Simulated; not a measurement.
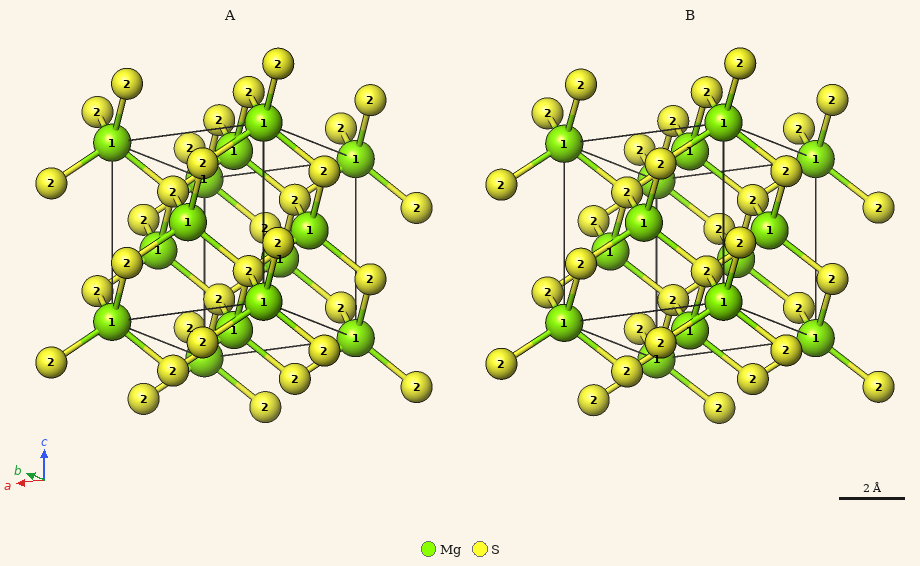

Two geometries of a crystal of MgS (built on the zincblende type) at its r2SCAN-relaxed geometry: one is the relaxed structure, the other was perturbed away from it. The picture is a ball-and-stick view of the conventional cell (4 times the calculation's cell), seen from a free direction. Lengths and directions refer to the drawn axes.

Theory: DFT, r2SCAN, plane waves, PAW. Settings: plane-wave cutoff 500 eV; k-point mesh 8 × 8 × 8; occupations fixed; no spin polarisation.

**Which one is perturbed?**

Structure A is the perturbed one. The cell is strained by −5.0 % along a and none across it (volume −5.0 %). The atoms were relaxed with r2SCAN under that strain, and this is a single point on that geometry. Some distances before and after: Mg–S 2.452 → 2.411 Å. The space group (tolerance 0.01 Å) goes from F-43m (No. 216) to I-4m2 (No. 119). The energy rises by 13.6 meV per atom. The pressure goes from 0.0 to 3.3 GPa. The principal stresses (compression positive) are 3.8 GPa along a and 3.1 GPa across it. All forces vanish by symmetry. The band gap goes from 4.14 to 4.11 eV.

Cost: of two timed runs behind this (r2SCAN single point; inputs of 2 atoms), the shorter needed 4 s of wall time and the longer 7 s, on 2 threads (processor not recorded). Launch command: `dft run input.yaml --threads 2 --pin off --max-ram 2211MiB --backend cpu --events-out ev --progress --plain --runs-dir out`. The program was a development build.
